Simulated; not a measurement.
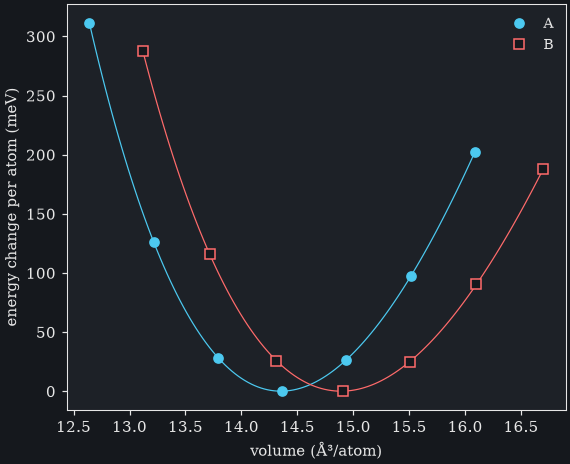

The figure compares two calculations of the energy against volume, each curve from its own zero. The first is for Os, space group Im-3m (No. 229).

The cell holds 1 atom.

Computed with an electronic-structure code: plane-wave DFT, scalar-relativistic PAW made under PBE with cores redone for the functional, no dispersion; the given relaxed cell is scaled uniformly, energy at zero smearing counts from the unscaled cell, pressure at the given Fermi-Dirac smearing is positive in compression. Level: revPBE, no spin polarisation.

wave cutoff 420 eV; smearing width 0.1 eV; k mesh 16×16×16.

In the second, the level changes from revPBE to PBEsol, each curve being scaled from that level's own relaxed cell.

> Which of A and B is the second calculation, and what did the change do?

A. The equilibrium volume falls from 14.89 to 14.35 Å³/atom (−3.6 %) and the bulk modulus rises from 342 to 384 GPa (+12 %).

V0 and the bulk modulus come from third-order Birch–Murnaghan fits.

Wall times: PBEsol equation of state (7 runs), 0.86 to 1.2 s each on 2 threads of Arm Neoverse V1; revPBE equation of state (7 runs), 1.8 to 2.4 s each on 2 threads (processor not recorded). This isn't a like-for-like benchmark. Some hosts were shared, so the times are rough. The program was a development build.
